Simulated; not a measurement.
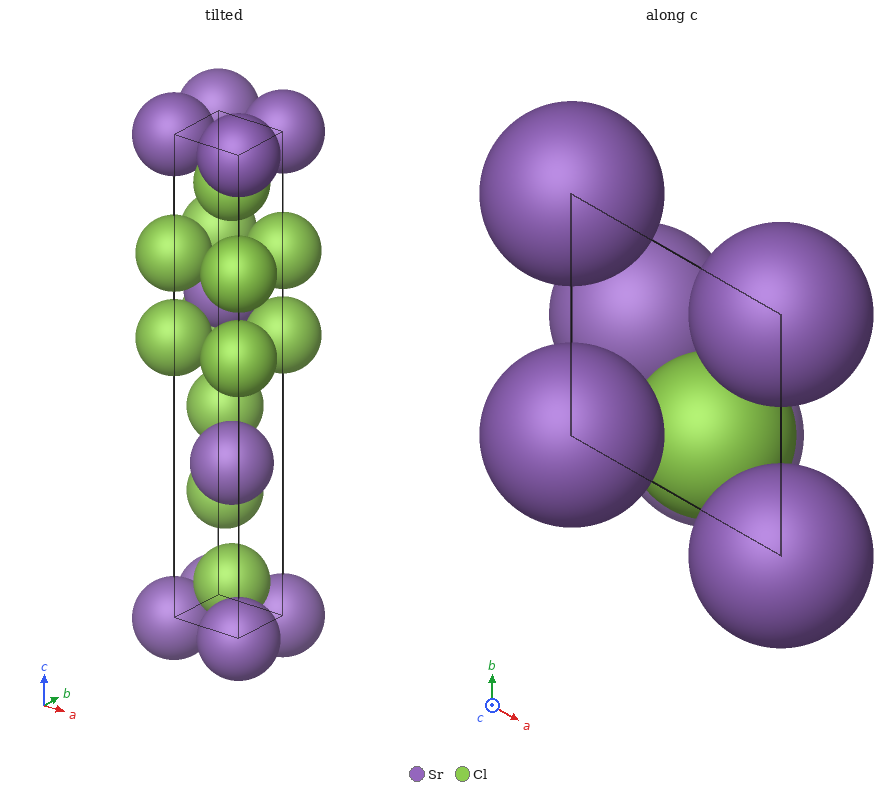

Space-filling representation of a periodic structure, projected slightly off an axis and along the c axis. The lines enclose the conventional unit cell; boundary atoms appear with their images.

SrCl$_{2}$, space group R3m (No. 160), a = 4.171 Å, b = 4.171 Å, c = 18.957 Å, α = 90.00°, β = 90.00°, γ = 120.00°. Its origin is a structure type filled with these elements by a generator (whether the compound takes this form wasn't checked). The cell was then strained or its atoms displaced on purpose. The program was used for an electronic-structure calculation on it.

This one geometry was computed with an electronic-structure code (DFT, plane waves, PAW) at three levels of theory: PBE, r2SCAN and HSE06.

**How does the band gap change with the level of theory?**

PBE: a gap of 4.41 eV, direct; r2SCAN: a gap of 4.94 eV, direct; HSE06: a gap of 5.65 eV, direct.

**Collect the results in a table.**

| level | cutoff (eV) | k-mesh of the run's cell | gap (eV) | pressure (GPa) |
| --- | --- | --- | --- | --- |
| PBE | 420 | 8×8×8 | 4.41 | 0.9 |
| r2SCAN | 500 | 8×8×8 | 4.94 | 0.3 |
| HSE06 | 420 | 6×6×6 | 5.65 | 0.5 |

Gaps are taken on the k-mesh, the band path or extra points of each run.

Wall times with 3 atoms in the input: PBE single point, 5.1 s; r2SCAN single point, 12 s; HSE06 single point, 3.2 min. They ran on 2 threads (processor not recorded). Each time covers all that its run computed. The program was a development build.
